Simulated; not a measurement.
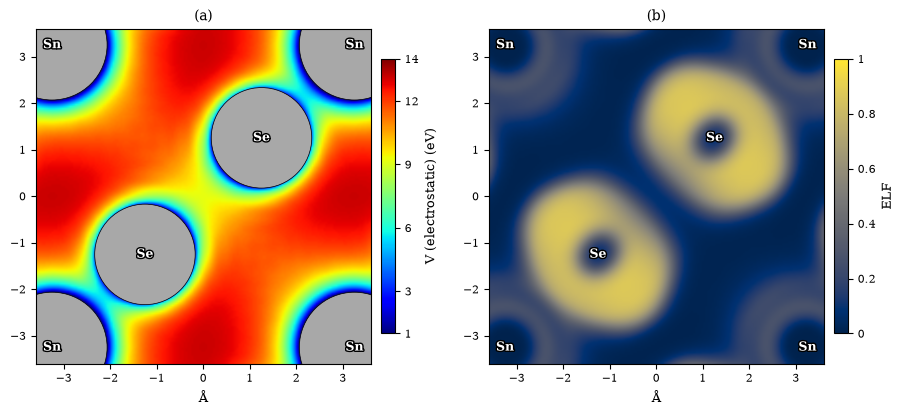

Figure. SnSe₂. (a) electrostatic potential (local pseudopotential plus Hartree) felt by an electron; (b) electron localisation function on the (001) plane of the conventional cell. Grey discs cover the atomic cores in the potential map.

Space group P4₂/mnm; started from the rutile prototype, which need not be the ambient phase.

All numbers below come from DFT, PBE0, plane waves, PAW.

In a PAW calculation such maps are meaningful between the atoms, not at the nuclei.

What do the fields say about this system?

The plane passes through Sn and Se nuclei. Sn–Se (2.83 Å): the ELF is about 0.50 at the midpoint and 0.25 at its lowest between the atoms. The ELF also peaks beside Se, away from the bonds: lone-pair regions. Outside the cores the potential energy rises away from the atoms and is highest about 2.4 Å from the nearest atoms; its zero is arbitrary.

Does the calculation make it a metal, or give it a gap?

It is gapped, with a Kohn–Sham gap of 0.28 eV at the computed k-points, an upper bound to the gap of this method.
